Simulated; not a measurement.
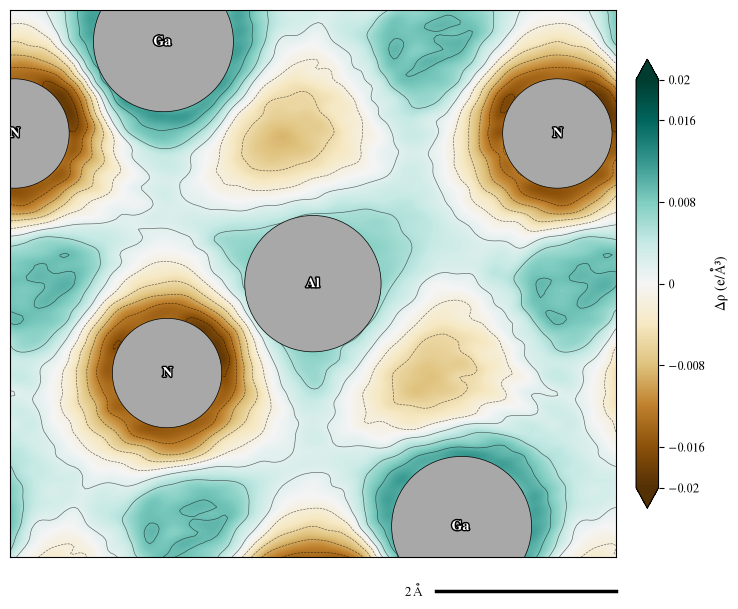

AlGa3N4. Difference of the valence pseudo-densities of two functionals at the same geometry, on the (011̄) plane of the calculation cell: PBE less r2SCAN.

Space group Cm; started from the ordered alloy on wurtzite lattice prototype, which need not be the ambient phase.

Both computed with an electronic-structure code (plane waves, PAW), on the same k-point mesh. Grey discs cover the atomic cores.

```
CELL_PARAMETERS angstrom
5.82320 -1.58183 -0.01132
5.82320 1.58183 -0.01132
-2.56588 0.00000 4.83868
ATOMIC_POSITIONS crystal
Al 0.00116 0.00116 0.33447
Ga 0.25141 0.25141 0.91902
N 0.81617 0.81617 0.15020
N 0.06141 0.06141 0.72163
Ga 0.50059 0.50059 0.83355
Ga 0.74932 0.74932 0.41530
N 0.31140 0.31140 0.64416
N 0.55854 0.55854 0.23167
```

Where does the change of functional move the electrons?

Against r2SCAN, PBE gives less density around N (−0.013 e/Å³ on average at 0.8 Å from the nucleus), more density around Ga (+0.007 e/Å³ on average at 1.0 Å from the nucleus) and a change of −0.006 e/Å³ at the midpoint of Al–N.

Wall times with 8 atoms in the input: PBE band structure, 11 s; r2SCAN relaxation, 74 s. They ran on 4 threads of Arm Neoverse V2. The times give a sense of scale, and aren't a controlled comparison. The hosts were shared, so the times are rough. The program was a development build.
